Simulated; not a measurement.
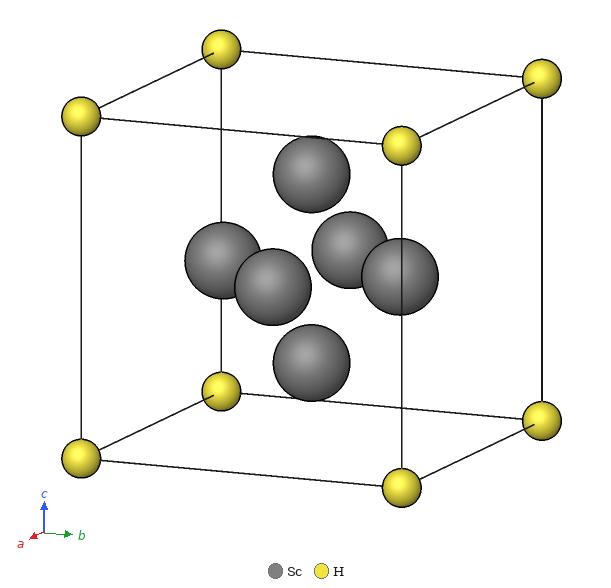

Structure drawing (spheres-only), viewed slightly off an axis. Thin lines show the conventional unit cell, with boundary atoms drawn in all their periodic places. Cell: a = 7.72 Å, b = 7.72 Å, c = 7.72 Å, α = 90.00°, β = 90.00°, γ = 90.00°.

Starting structure: a structure type filled with these elements by a generator (whether the compound takes this form wasn't checked). Earlier steps of the study may have refined or changed the cell and positions. The program was used for an electronic-structure calculation on it.

### Summary of the structure:

The material is Sc6H. Its lattice is primitive cubic, its space group Pm-3m (No. 221). Counting shared atoms by their share gives 6 Sc, 1 H, or 7 atoms.

Results below were computed with DFT PBE, scalar-relativistic, plane waves, PAW; the settings were a kinetic-energy cutoff of 420 eV, a 6×6×6 sampling of the Brillouin zone, Gaussian smearing of 0.1 eV, no spin polarisation.

### Is the electronic structure metallic or gapped?

No gap: in this calculation bands cross the Fermi level.

### State the Bader charges by element.

Sc +0.08 e; H -0.46 e.

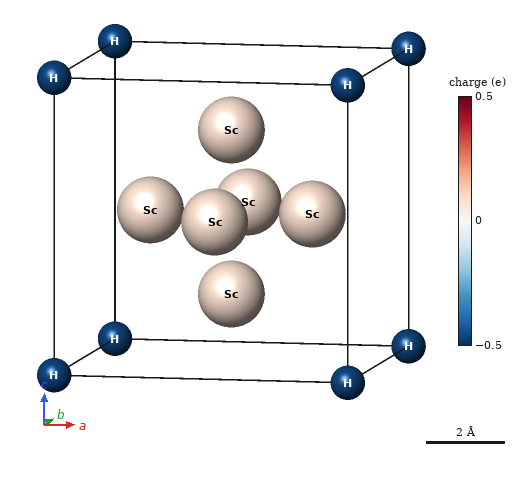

The atoms coloured by those charges. The run's cell of 7 atoms is drawn.

### Is the structure in equilibrium?

Yes. All forces vanish to within 0.01 eV/Å. The pressure is 0.0 GPa, close to zero.

Run time: the PBE single point behind this (7 atoms in its input) took 94 s on one thread of Intel Xeon 6975P-C (Granite Rapids), with a peak memory of 1.3 GiB. Launch command: `dft run input.yaml --threads 1 --pin off --max-ram 2048MiB --backend cpu --events-out ev --progress --plain --runs-dir out`. The host was shared, so the time is rough. The program was a development build.
